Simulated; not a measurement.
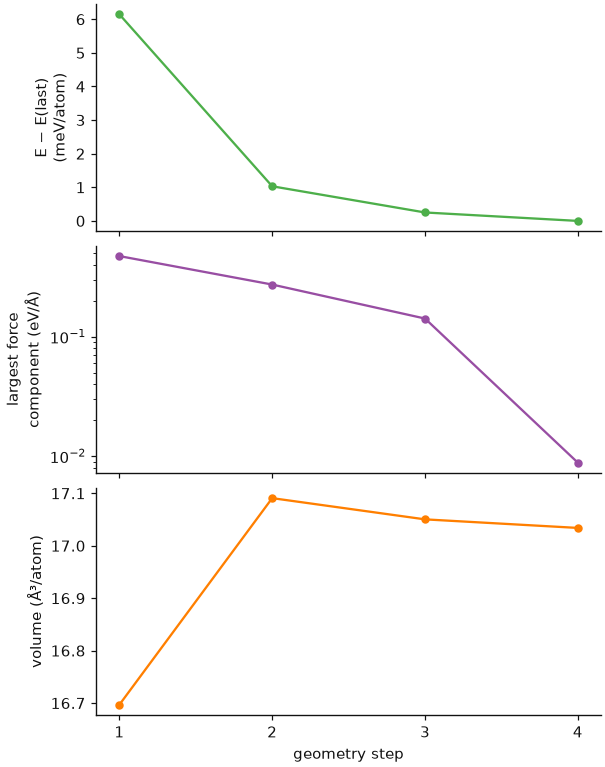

History of a geometry optimisation. Atoms and cell relax. A closing SCF on a freshly chosen basis isn't drawn.

```
crystal:
  lattice:
    - [0.0, 4.15730336, 0.0]
    - [4.15730336, 0.0, 0.0]
    - [2.07865168, 2.07865168, -4.83039105]
  atoms:
    - { symbol: Os, position: [0.75, 0.25, 0.5] }
    - { symbol: Os, position: [0.25, 0.75, 0.5] }
    - { symbol: Gd, position: [0.0, 0.0, 0.0], spin: 7.0, spin_axis: [0, 0, 1] }
    - { symbol: Si, position: [0.375, 0.375, 0.25] }
    - { symbol: Si, position: [0.625, 0.625, 0.75] }
kpoints:
  mp_grid: { grid: [5, 5, 5], shift: [0, 0, 0] }
magnetization:
  noncollinear: true
  spin_orbit: true
scf:
  occupations: { method: fermi_dirac, width: 0.0731 }
  algorithm: density_mixing
hamiltonian:
  pseudopotentials: { kind: paw_fr }
  xc: pbe
basis:
  ecutwfc: 420
output:
  forces: true
  stress: true
  eigenvalues: true
relax:
  max_steps: 40
  cell: {}
```

Launched with:
```bash
dft run input.yaml --threads 1 --pin off --max-ram 2560MiB --backend cpu --events-out ev --progress --plain --runs-dir out
```

Q: How did the optimisation end?

A: The optimisation met its thresholds at geometry 4, counting the start as the first. The energy fell by about 6.1 meV/atom from the first step to the last. The largest force component goes from about 0.47 eV/Å at the start to 9 × 10⁻³ eV/Å at the end.

Q: Was the starting cell too large or too small?

A: The volume grows from 16.70 to 17.03 Å³ per atom (+2.0 %), overshooting to 17.09 at step 2. The start was compressed.

The calculation behind this (5 atoms in its input) took 4.9 min (wall time) on one thread of Intel Xeon Platinum 8488C (Sapphire Rapids). The host was shared with other jobs. The program was a development build.
